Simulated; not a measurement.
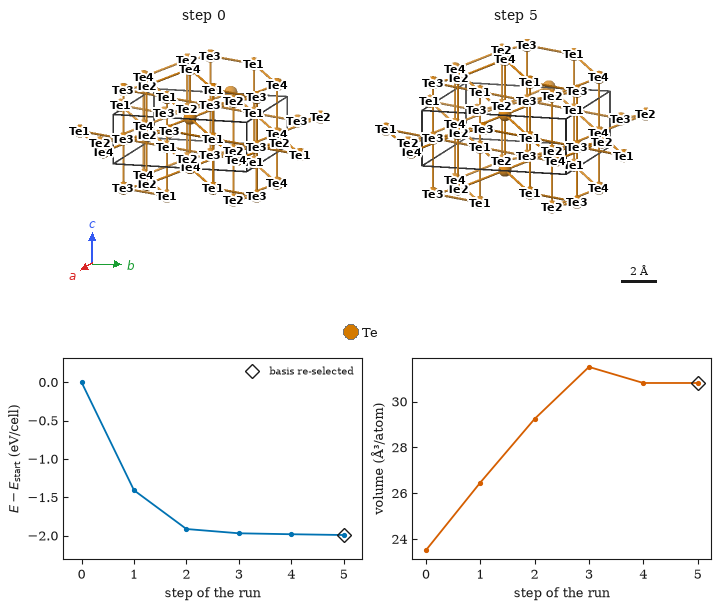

First and last geometry of a relaxation of crystalline Te (a generated structure, set up in I4_1/amd) (coarse preliminary run), with the history of the run. Style: ball-and-stick. Shown: the conventional cell (2 times the calculation's cell), slightly off an axis. Lengths and directions refer to the drawn axes.

The calculation used DFT PBE, scalar-relativistic, plane waves, PAW.

Input file:
```yaml
crystal:
  lattice:
    - [-4.02423427, 4.02423427, 1.45171787]
    - [4.02423427, -4.02423427, 1.45171787]
    - [4.02423427, 4.02423427, -1.45171787]
  atoms:
    - { symbol: Te, position: [0.375, 0.625, 0.75] }
    - { symbol: Te, position: [0.875, 0.625, 0.25] }
    - { symbol: Te, position: [0.375, 0.125, 0.75] }
    - { symbol: Te, position: [0.375, 0.625, 0.25] }
basis:
  ecutwfc: 420
kpoints:
  mp_grid: { grid: [6, 6, 6] }
hamiltonian:
  xc: pbe
scf:
  occupations: { method: gaussian, width: 0.1 }
  lower_state_search: "off"
output:
  forces: true
  stress: true
  eigenvalues: true
relax:
  adjacent_minimum: "off"
  f_tol: 0.04
  max_steps: 70
  cell: { stress_tol: 0.4 }
```

Command:
```bash
dft run input.yaml --threads 1 --pin off --max-ram 2560MiB --backend cpu --events-out ev --progress --plain --runs-dir out
```

Question: Read the history and describe the run.

Answer: It converged. No atom moves by more than 0.005 Å relative to the cell. The drawn cell changes as follows: a = b 8.048 → 8.693 Å (+8.0 %), c 2.903 → 3.262 Å (+12.3 %); the volume changes by +31.1 %. Near-neighbour distances that change, for instance: Te1–Te1 2.903 → 3.262 Å, Te1–Te3 3.583 → 3.928 Å, Te1–Te3 (another image) 2.937 → 3.180 Å. The space group stays I4_1/amd (No. 141). After 4 accepted moves (5 points after the start) the energy has fallen by 1.991 eV per cell of the calculation. All forces vanish by symmetry, so only the cell relaxes. The pressure goes from 27.19 to 0.20 GPa. The SCF was repeated once at an unchanged geometry on a basis and grid sized afresh for the cell, which shifted the energy by 10.2 meV per cell of the calculation at most.

```csv
step,"E − E(0), meV/atom","pressure, GPa","volume, Å³/atom",note
0,0.00,27.19,23.510,
1,-351.96,11.73,26.463,
2,-478.27,3.32,29.244,
3,-492.20,-1.19,31.513,
4,-495.27,0.04,30.812,
5,-497.83,0.20,30.812,"same geometry, new basis"
```

Time and hardware: the PBE cell relaxation behind this (4 atoms in its input) took 39 s (wall time) on one thread of Arm Neoverse V1, with a peak memory of 0.41 GiB. The host was shared, and the program was a development build.
